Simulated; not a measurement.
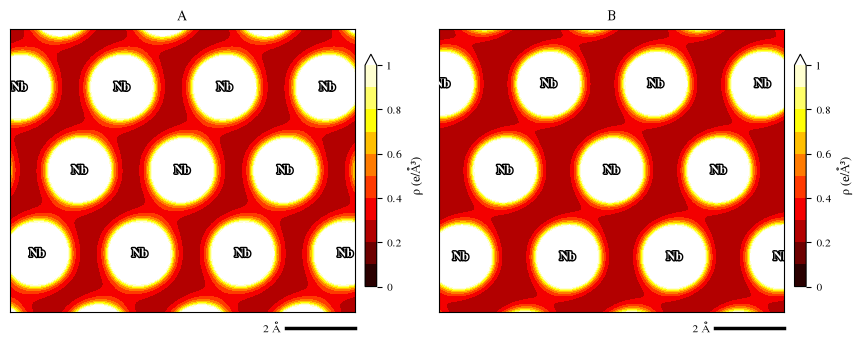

Nb. The valence electron density of two cells that differ in size, on the (001) plane of each (indices in the axes of the calculation cell), at one length scale and on one colour scale; one has 17.7 and the other 20.0 Å³ an atom.

Level of theory: DFT, PBE, plane waves (420 eV) with PAW, scalar-relativistic.

In a PAW calculation such maps are meaningful between the atoms, not at the nuclei.

### Which is the denser cell? Describe the effect of the change.

Panel A is the smaller cell, by 11 % in volume. From the larger cell to the smaller, the shortest Nb–Nb contact goes from 2.83 to 2.72 Å, and the density at its midpoint from 0.32 to 0.37 e/Å³; the pressure goes from −11 to 7 GPa.

Of two timed runs behind this (PBE equation of state; inputs of 2 atoms), the shorter took 22 s of wall time and the longer 27 s, on one thread of Intel Xeon Platinum 8259CL (Skylake/Cascade Lake). The hosts were shared, and the program was a development build.
